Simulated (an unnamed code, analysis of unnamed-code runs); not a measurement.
# Reproducing a measured local vibrational mode: U centre (hydride ion on a halide site) in KCl

How near does this set-up come to the measured local vibrational mode? Subject: U centre (hydride ion on a halide site) in KCl. Set-up: r2SCAN, 64-site cell, r2SCAN lattice, 500 eV, k: the single point 1/4 1/4 1/4. The model is a cell of 64 host atoms with 1 Cl taken out and 1 H put in. The frequencies come from force constants among the defect atom and its neighbours, with the masses of the isotopes named. A meta-GGA costs about twice a GGA and mends lattice constants and part of the gap.

What was measured. Threefold local mode of H-: 502 cm⁻¹, by infrared absorption (4.2-77 K) (quoted in “Electronic Absorption and Internal and External Vibrational Data of Atomic and Molecular Ions Doped in Alkali Halide Crystals (NSRDS-NBS 52)”, 1974, S. C. Jain, A. V. R. Warrier, S. K. Agarwal, quoting earlier work (1969)). Threefold local mode of D-: 360 cm⁻¹ at 77 K, by infrared absorption (liquid air/nitrogen temperature) (quoted in “Electronic Absorption and Internal and External Vibrational Data of Atomic and Molecular Ions Doped in Alkali Halide Crystals (NSRDS-NBS 52)”, 1974, S. C. Jain, A. V. R. Warrier, S. K. Agarwal, quoting earlier work (1969)). The calculation is set beside it at the end.

Main program and level: unnamed code; plane-wave PAW DFT, r2SCAN; relaxation of all atoms of a defect supercell.

## (1) The starting structure

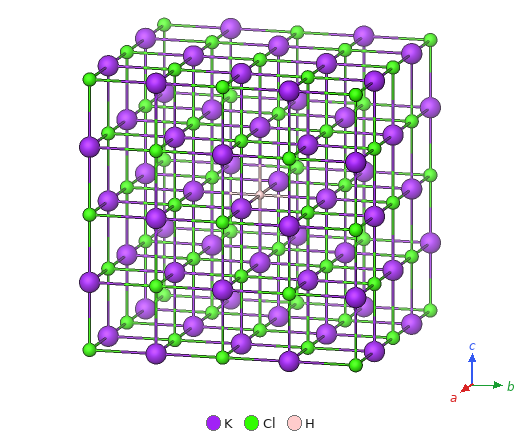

The starting structure, seen slightly off an axis (potassium purple, chlorine green, hydrogen pink). Some periodic images of atoms are drawn too.

The cell holds 64 atoms: 32 K, 31 Cl and 1 H. Its edges and angles: a = 12.586 Å, b = 12.586 Å, c = 12.586 Å, α = 90.0°, β = 90.0°, γ = 90.0°. It derives from KCl (space group Fm-3m). Nearest the centre at fractional (0.250, 0.500, 0.500): H31 at 0.00 Å, K28 at 3.15 Å, K27 at 3.15 Å, K25 at 3.15 Å, K12 at 3.15 Å, K19 at 3.15 Å, K57 at 3.15 Å, Cl32 at 4.45 Å.

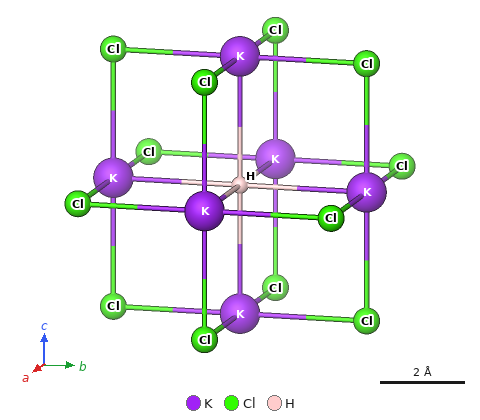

The atoms within 5 Å of the centre.

The host's primitive cell comes from a first run (plane-wave PAW DFT, r2SCAN; relaxation of the host's cell and atoms): vectors of 4.450, 4.450 and 4.450 Å. That is 31.15 Å³ an atom. The supercell is built on it.

## (2) Relaxation, charge 0

Every later number rests on the structure around the defect, so the atoms are relaxed at the host's lattice first.

Input file relax/input.yaml:

```yaml
relax:
  f_tol: 0.01
  max_steps: 80
  escape_saddle: false
crystal:
  lattice:
    - [12.58588, 0.0, 0.0]
    - [0.0, 12.58588, 0.0]
    - [0.0, 0.0, 12.58588]
  atoms:
    - { symbol: K, position: [0.0, 0.0, 0.0] }
    - { symbol: K, position: [0.0, 0.25, 0.25] }
    - { symbol: K, position: [0.25, 0.0, 0.25] }
    - { symbol: K, position: [0.25, 0.25, 0.0] }
    - { symbol: Cl, position: [0.0, 0.0, 0.25] }
    - { symbol: Cl, position: [0.0, 0.25, 0.0] }
    - { symbol: Cl, position: [0.25, 0.0, 0.0] }
    - { symbol: Cl, position: [0.25, 0.25, 0.25] }
    - { symbol: K, position: [0.0, 0.0, 0.5] }
    - { symbol: K, position: [0.0, 0.25, 0.75] }
    - { symbol: K, position: [0.25, 0.0, 0.75] }
    - { symbol: K, position: [0.25, 0.25, 0.5] }
    - { symbol: Cl, position: [0.0, 0.0, 0.75] }
    - { symbol: Cl, position: [0.0, 0.25, 0.5] }
    - { symbol: Cl, position: [0.25, 0.0, 0.5] }
    - { symbol: Cl, position: [0.25, 0.25, 0.75] }
    - { symbol: K, position: [0.0, 0.5, 0.0] }
    - { symbol: K, position: [0.0, 0.75, 0.25] }
    - { symbol: K, position: [0.25, 0.5, 0.25] }
    - { symbol: K, position: [0.25, 0.75, 0.0] }
    - { symbol: Cl, position: [0.0, 0.5, 0.25] }
    - { symbol: Cl, position: [0.0, 0.75, 0.0] }
    - { symbol: Cl, position: [0.25, 0.5, 0.0] }
    - { symbol: Cl, position: [0.25, 0.75, 0.25] }
    - { symbol: K, position: [0.0, 0.5, 0.5] }
    - { symbol: K, position: [0.0, 0.75, 0.75] }
    - { symbol: K, position: [0.25, 0.5, 0.75] }
    - { symbol: K, position: [0.25, 0.75, 0.5] }
    - { symbol: Cl, position: [0.0, 0.5, 0.75] }
    - { symbol: Cl, position: [0.0, 0.75, 0.5] }
    - { symbol: H, position: [0.25, 0.5, 0.5] }
    - { symbol: Cl, position: [0.25, 0.75, 0.75] }
    - { symbol: K, position: [0.5, 0.0, 0.0] }
    - { symbol: K, position: [0.5, 0.25, 0.25] }
    - { symbol: K, position: [0.75, 0.0, 0.25] }
    - { symbol: K, position: [0.75, 0.25, 0.0] }
    - { symbol: Cl, position: [0.5, 0.0, 0.25] }
    - { symbol: Cl, position: [0.5, 0.25, 0.0] }
    - { symbol: Cl, position: [0.75, 0.0, 0.0] }
    - { symbol: Cl, position: [0.75, 0.25, 0.25] }
    - { symbol: K, position: [0.5, 0.0, 0.5] }
    - { symbol: K, position: [0.5, 0.25, 0.75] }
    - { symbol: K, position: [0.75, 0.0, 0.75] }
    - { symbol: K, position: [0.75, 0.25, 0.5] }
    - { symbol: Cl, position: [0.5, 0.0, 0.75] }
    - { symbol: Cl, position: [0.5, 0.25, 0.5] }
    - { symbol: Cl, position: [0.75, 0.0, 0.5] }
    - { symbol: Cl, position: [0.75, 0.25, 0.75] }
    - { symbol: K, position: [0.5, 0.5, 0.0] }
    - { symbol: K, position: [0.5, 0.75, 0.25] }
    - { symbol: K, position: [0.75, 0.5, 0.25] }
    - { symbol: K, position: [0.75, 0.75, 0.0] }
    - { symbol: Cl, position: [0.5, 0.5, 0.25] }
    - { symbol: Cl, position: [0.5, 0.75, 0.0] }
    - { symbol: Cl, position: [0.75, 0.5, 0.0] }
    - { symbol: Cl, position: [0.75, 0.75, 0.25] }
    - { symbol: K, position: [0.5, 0.5, 0.5] }
    - { symbol: K, position: [0.5, 0.75, 0.75] }
    - { symbol: K, position: [0.75, 0.5, 0.75] }
    - { symbol: K, position: [0.75, 0.75, 0.5] }
    - { symbol: Cl, position: [0.5, 0.5, 0.75] }
    - { symbol: Cl, position: [0.5, 0.75, 0.5] }
    - { symbol: Cl, position: [0.75, 0.5, 0.5] }
    - { symbol: Cl, position: [0.75, 0.75, 0.75] }
basis:
  ecutwfc: 500
  xc_grid: 2
hamiltonian:
  xc: r2scan
kpoints:
  mp_grid: { grid: [1, 1, 1], shift: [0.25, 0.25, 0.25] }
scf:
  occupations: { method: fermi_dirac, width: 0.01 }
  max_iter: 120
output:
  forces: true
checkpoint:
  write: "../relax.run"
  compress: false
  write_wavefunctions: true
  write_every: 100000
```

The run is started by

```bash
dft run input.yaml --threads 4 --pin off --max-ram 7536MiB --backend cpu --events-out ev --progress --plain --runs-dir out
```

Numbers of over 12 decimals in the logs are rounded to 6 here.

Log:

```text
[... repeated set-up lines and file paths are left out, and long positions are rounded to six places ...]
Engine: dft, aarch64-unknown-linux-gnu
Pseudopotentials: kind: paw
Pseudopotential: K, paw, valence charge 9, recommended cutoff 500 eV (meta_gga), K.paw
Pseudopotential: Cl, paw, valence charge 7, recommended cutoff 500 eV (meta_gga), Cl.paw
Pseudopotential: H, paw, valence charge 1, recommended cutoff 500 eV (meta_gga), H.paw
Functional definition: r2SCAN
  parameter k0 = 0.174
  parameter k1 = 0.065
  parameter a1 = 4.9479
  exchange = r2scan_x(k0 = k0, k1 = k1, a1 = a1)
  correlation = r2scan_c
Crystal: 64 atoms, lattice volume = 1993.658 Å³
Basis set: ecut = 500 eV, 50685 PW (Γ), exchange–correlation on 192×192×192 points (8 copies of the dense FFT grid, shifted against one another)
Bands: 317, of which v1, the nominal top of the filled ones, is band 253 counted from 1 (252 counted from 0)
Symmetry: 12 space group operations
k-points: 1
Non-local potential: K, projectors of the file, l = 0: 3, l = 1: 2, l = 2: 2
Non-local potential: Cl, projectors of the file, l = 0: 2, l = 1: 2, l = 2: 2
Non-local potential: H, projectors of the file, l = 0: 2, l = 1: 1
PAW form: soft (Blöchl's): semilocal exchange-correlation on the pseudo side does not see the compensation charge
PAW frozen core: K, regenerated for the run's functional (the file was generated under x = pbe(κ = 0.804, μ = 0.219515), c = pbe(β = 0.066725))
PAW frozen core: Cl, regenerated for the run's functional (the file was generated under x = pbe(κ = 0.804, μ = 0.219515), c = pbe(β = 0.066725))
PAW one-centre angular grid: K, 302 points (default); XC on 160 Gauss nodes
PAW one-centre angular grid: Cl, 302 points (default); XC on 160 Gauss nodes
PAW one-centre angular grid: H, 302 points (default); XC on 160 Gauss nodes
Initial density: superposition of atomic densities (neutral atoms: chi_scale 0, normalization atom), corrected by the library's trained network
Initial wavefunctions: pseudopotential atomic-orbital guess
Functional: x = r2scan, c = r2scan; τ floored in thin density (d = 2e-4 eV/Å³)
SCF iter   1: F=—  HF=-83102.943108 eV  |F-HF|=—  |Δ(HF+E_count)|=         —  Δρ=3.98e-3  dr2=2.38e-1  dr2_τ=4.48e-2  ethr=1.77e-3  ⟨swp⟩=6.0  Hψ=1210  notcnv=0  defer=49
preconditioner: auto → Resta (q_TF=auto, 2.171 Å⁻¹)  ε∞=2.4  [insulator: Δε(μ)=4.554 eV  Ē_g=15.031 eV  σ=0.010 eV  W_gap=1.00  n_scr=340 (ndim 8)  ℏωp=17.5 eV  f_vac=0.091  D(μ)=0.00/eV (n_scr^D=0)  ε∞_Penn≈2.4]
SCF iter   2: F=—  HF=-83103.495768 eV  |F-HF|=—  |Δ(HF+E_count)|=   5.53e-1  Δρ=1.86e-3  dr2=4.57e-2  dr2_τ=1.81e-3  ethr=4.71e-5  ⟨swp⟩=3.0  Hψ=594  notcnv=0  defer=60
SCF iter   3: F=—  HF=-83103.490399 eV  |F-HF|=—  |Δ(HF+E_count)|=   5.37e-3  Δρ=4.25e-4  dr2=3.32e-3  dr2_τ=2.85e-4  ethr=9.03e-6  ⟨swp⟩=4.0  Hψ=457  notcnv=0  defer=60
SCF iter   4: F=—  HF=-83103.491158 eV  |F-HF|=—  |Δ(HF+E_count)|=   7.59e-4  Δρ=7.62e-5  dr2=1.80e-4  dr2_τ=2.65e-5  ethr=6.57e-7  ⟨swp⟩=2.0  Hψ=547  notcnv=0  defer=60
SCF iter   5: F=—  HF=-83103.493039 eV  |F-HF|=—  |Δ(HF+E_count)|=   1.88e-3  Δρ=1.84e-5  dr2=7.16e-6  dr2_τ=6.30e-7  ethr=3.56e-8  ⟨swp⟩=2.0  Hψ=447  notcnv=0  defer=60
SCF iter   6: F=-83103.493048 eV  HF=-83103.493048 eV  |F-HF|=3.68e-8  |Δ(HF+E_count)|=   9.20e-6  Δρ=3.64e-6  dr2=5.15e-7  dr2_τ=3.40e-8  ethr=4.94e-10  ⟨swp⟩=4.0  Hψ=828  notcnv=0
SCF 1 converged in 6 iterations: F = -83103.493048 eV  dr2 = 5.15e-7
  greatest PAW one-centre occupation: 0.989 electrons in one spin orbital (limit 2), on the K atom at site 57 (counted from 0), in its partial waves of l = 0
relax step   1: F+E_penalty+E_count = -83103.49304837 eV  Δ(F+E_penalty+E_count) = +0.000e0 eV  max|allowed force component| = 1.660e-1 eV/Å  Δτ_max = 0.0000 Å  (6 SCF iters, dr2 threshold 2.50e-6 eV, accepted)
[... the SCF cycles and remarks between the steps are left out from here to the last step ...]
relax step   2: F+E_penalty+E_count = -83103.53408232 eV  Δ(F+E_penalty+E_count) = -4.103e-2 eV  max|allowed force component| = 2.051e-2 eV/Å  Δτ_max = 0.0737 Å  (6 SCF iters, dr2 threshold 1.72e-6 eV, accepted)
SCF iter   1: F=—  HF=-83103.499493 eV  |F-HF|=—  |Δ(HF+E_count)|=         —  Δρ=4.82e-4  dr2=6.08e-3  dr2_τ=1.42e-1  ethr=2.60e-5  ⟨swp⟩=6.0  Hψ=993  notcnv=0  defer=60
SCF iter   2: F=—  HF=-83103.536790 eV  |F-HF|=—  |Δ(HF+E_count)|=   3.73e-2  Δρ=2.43e-4  dr2=1.49e-3  dr2_τ=9.01e-5  ethr=1.20e-6  ⟨swp⟩=3.0  Hψ=624  notcnv=0  defer=60
SCF iter   3: F=—  HF=-83103.536288 eV  |F-HF|=—  |Δ(HF+E_count)|=   5.02e-4  Δρ=9.39e-5  dr2=1.28e-4  dr2_τ=2.80e-5  ethr=2.94e-7  ⟨swp⟩=2.0  Hψ=453  notcnv=0  defer=60
SCF iter   4: F=—  HF=-83103.536312 eV  |F-HF|=—  |Δ(HF+E_count)|=   2.49e-5  Δρ=3.05e-5  dr2=1.27e-5  dr2_τ=1.02e-6  ethr=2.54e-8  ⟨swp⟩=2.0  Hψ=510  notcnv=0  defer=60
SCF iter   5: F=—  HF=-83103.538056 eV  |F-HF|=—  |Δ(HF+E_count)|=   1.74e-3  Δρ=3.95e-6  dr2=4.68e-7  dr2_τ=3.61e-8  ethr=2.51e-9  ⟨swp⟩=2.0  Hψ=510  notcnv=0  defer=60
SCF iter   6: F=-83103.538056 eV  HF=-83103.538056 eV  |F-HF|=1.34e-8  |Δ(HF+E_count)|=   7.25e-8  Δρ=1.28e-6  dr2=3.47e-8  dr2_τ=2.34e-9  ethr=1.98e-11  ⟨swp⟩=4.0  Hψ=863  notcnv=0
SCF 3 converged in 6 iterations: F = -83103.538056 eV  dr2 = 3.47e-8
relax step   3: F+E_penalty+E_count = -83103.53805624 eV  Δ(F+E_penalty+E_count) = -3.974e-3 eV  max|allowed force component| = 4.494e-3 eV/Å  Δτ_max = 0.0178 Å  (6 SCF iters, accepted)
NSCF: frozen V_eff on 1 k-points
the search or the solves at the SCF's close may have found levels that the self-consistency loop had missed (the run counts none). By its estimate they hold under 1e-12 electrons; where the run keeps them, the occupations were computed again with them
the band table was solved once a step of the walk had ended and its energy, with any forces and stress, was formed, with the checks that follow a solve (1399 applications of the Hamiltonian). They found nothing against the state; [...]
iter 1 solved again at ethr=6.88e-12 eV; its pass at ethr=3.10e-3 eV (dr2=3.48e-8 eV) is discarded
SCF iter   1: F=—  HF=-83103.538056 eV  |F-HF|=—  |Δ(HF+E_count)|=         —  Δρ=1.28e-6  dr2=3.47e-8  dr2_τ=2.35e-9  ethr=6.88e-12  ⟨swp⟩=1.0  Hψ=881  notcnv=0
SCF iter   2: F=-83103.538056 eV  HF=-83103.538056 eV  |F-HF|=7.25e-9  |Δ(HF+E_count)|=   1.05e-8  Δρ=7.51e-7  dr2=1.29e-8  dr2_τ=6.13e-10  ethr=6.86e-12  ⟨swp⟩=3.0  Hψ=575  notcnv=0
SCF 4 converged in 2 iterations: F = -83103.538056 eV  dr2 = 1.29e-8
NSCF: frozen V_eff on 1 k-points
the band table was solved once a step of the walk had ended and its energy, with any forces and stress, was formed, with the checks that follow a solve (1018 applications of the Hamiltonian). They found nothing against the state; [...]
SCF converged after 2 iterations
Free energy (F): -83103.538056 eV
Harris-Foulkes:  -83103.538056 eV  (|F-HF|=7.25e-9)
Internal energy: -83103.538056 eV  (E = F + TS)
E sigma→0 (E₀):  -83103.538056 eV
Fermi energy:    4.401614 eV
--- Per-component energies (eV) ---
  E_band       = -4586.089618
  E_kinetic    = 13150.207588
  E_local      = -26708.228203  (includes V_loc(G=0)·N_el)
  E_nonlocal   = 1278.364050
  E_hartree    = 8979.690222
  E_xc         = -7546.966202
  E_vxc        = -10189.058139  (∫ρ·V_xc dr)
  E_paw        = -45875.987268  (= ΣΔE_a)
  E_vpaw       = -660.693265  (= ΣTr[D̂ρ^β])
  E_aug_tail   = 0.000700  (compensation charges beyond the density's cutoff)
  E_vtau       = 583.936618  (kinetic-family band-sum trace: ∫τ·v_τ [+ j·A + Jᵃ·Aᵃ] dr)
  E_ewald      = -26370.112409
  E_core_change = -10.506533  (= ΣΔE_core)
  E_smearing   = -0.000000  (= −TS)
  E_closure    = -0.000000  (closes the sum)
  Σ components = -83103.538056   (vs F -83103.538056, Δ=0.00e0)
--- Forces (eV/Å), atoms counted from 1 ---
  atom   1  K      0.00449406    -0.00000603    -0.00000603
  atom   2  K     -0.00180508    -0.00180508    -0.00180508
  [... 5 atoms left out ...]
  atom   8  Cl    -0.00000500     0.00267754     0.00267754
  [... 3 atoms left out ...]
  atom  12  K      0.00000571     0.00006684     0.00000571
  [... 1 atom left out ...]
  atom  14  Cl     0.00267754     0.00267754    -0.00000500
  [... 4 atoms left out ...]
  atom  19  K      0.00000571     0.00000571     0.00006684
  [... 1 atom left out ...]
  atom  21  Cl     0.00267754    -0.00000500     0.00267754
  [... 3 atoms left out ...]
  atom  25  K      0.00006684     0.00000571     0.00000571
  [... 1 atom left out ...]
  atom  27  K     -0.00000571    -0.00000571    -0.00006684
  atom  28  K     -0.00000571    -0.00006684    -0.00000571
  [... 2 atoms left out ...]
  atom  31  H     -0.00000000     0.00000000    -0.00000000
  [... 25 atoms left out ...]
  atom  57  K     -0.00006684    -0.00000571    -0.00000571
  [... 7 atoms left out ...]
  max |Σ_I F_I| component: 3.23e-18 eV/Å
--- Band table (eV) ---
  k-point 0: bands = ["-27.9143", "-27.9099", "-27.9099", "-27.9099", [... 309 left out ...] "9.4967", "9.5161", "9.5161", "9.6055"]
--- Relaxed structure (3 steps of the walk, 3 accepted, 0 SCFs on fresh bases) ---
  F+E_penalty+E_count = -83103.53805624 eV   max|allowed force component| = 4.494e-3 eV/Å
  atoms:
    - { symbol: K, position: [-5.297459954493378e-5, -9.338103023303598e-7, -9.338103023304012e-7] }
    - { symbol: K, position: [-0.000152, 0.249848, 0.249848] }
    [... 5 atoms left out ...]
    - { symbol: Cl, position: [0.249996, 0.250685, 0.250685] }
    [... 3 atoms left out ...]
    - { symbol: K, position: [0.249994, 0.257268, 0.499994] }
    [... 1 atom left out ...]
    - { symbol: Cl, position: [0.000685, 0.250685, 0.499996] }
    [... 4 atoms left out ...]
    - { symbol: K, position: [0.249994, 0.499994, 0.257268] }
    [... 1 atom left out ...]
    - { symbol: Cl, position: [0.000685, 0.499996, 0.250685] }
    [... 3 atoms left out ...]
    - { symbol: K, position: [0.007268, 0.499994, 0.499994] }
    [... 1 atom left out ...]
    - { symbol: K, position: [0.250006, 0.500006, 0.742732] }
    - { symbol: K, position: [0.250006, 0.742732, 0.500006] }
    [... 2 atoms left out ...]
    - { symbol: H, position: [0.250000, 0.500000, 0.500000] }
    [... 25 atoms left out ...]
    - { symbol: K, position: [0.492732, 0.500006, 0.500006] }
    [... 7 atoms left out ...]
```

Elapsed: 4.4 min, on 4 threads of Arm Neoverse N1, shared host; peak memory 4.7 GiB; 12 min of CPU time.

(Part 1 of 2 ends here.)

[Logs are printed without paths, hosts, clocks, repeated set-up lines and the standing remarks that a program may print on its own settings, such as how far it seeks lower states.]

[Hosts, paths, dates, database ids (printed as entryN), source tags and the programs' standing remarks are cut or masked in the printed files.]

[For some hosts the program warned that the k-mesh of the response run may be too coarse for force constants and the static dielectric constant; such warnings are not shown here.]
